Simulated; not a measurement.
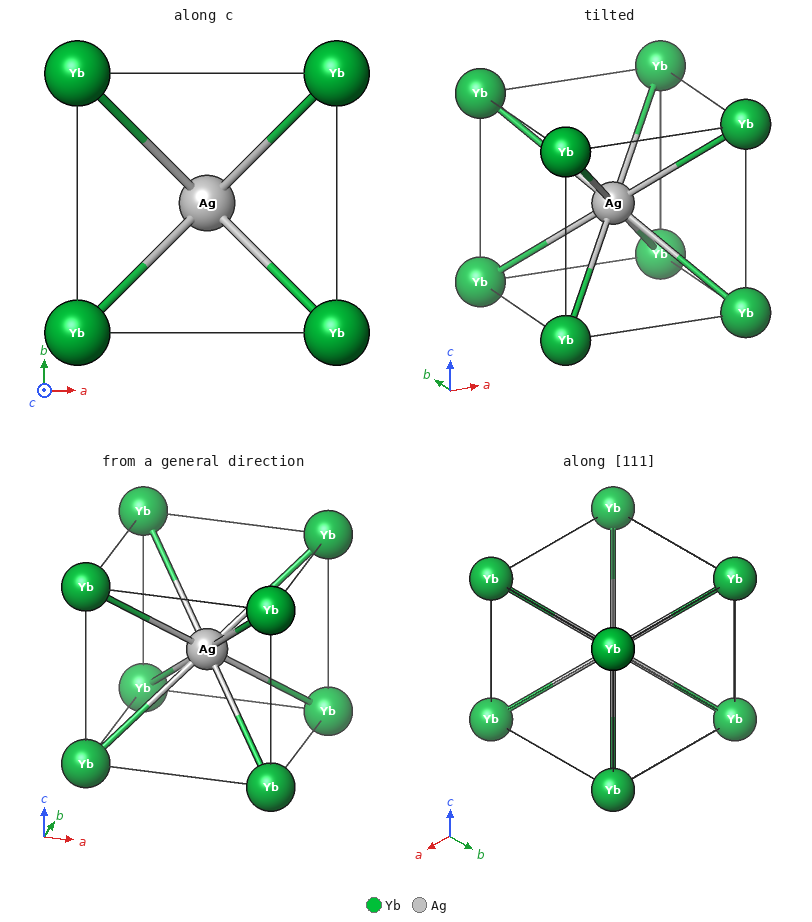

The crystal in a ball-and-stick representation, seen along the c axis, slightly off an axis, from a general direction and along [111]. The parallelepiped is the conventional unit cell.

Connected in the drawing: Ag–Yb up to 3.47 Å (cut-off distances).

Q: Which compound is drawn?

A: YbAg. The cell holds 1 Yb, 1 Ag, counting shared atoms by their share.

Q: Space group?

A: Pm-3m (No. 221), with Yb on 1a and Ag on 1b.

Q: What structure family is shown?

A: Caesium chloride (CsCl, B2) type.

Q: Which atoms are bonded to Ag?

A: Each Ag has eight Yb in a cubic arrangement.

Q: How do the bonded atoms link up through the crystal?

A: The bonds build a three-dimensional framework.

The initial geometry was a structure type known for this compound. The cell was then set to another volume. It went into a calculation with the program.

The PBEsol single point behind this (2 atoms in its input) needed 0.73 s of wall time on 8 threads of Arm Neoverse V2, with a peak memory of 0.41 GiB. The host was shared, and the program was a development build.
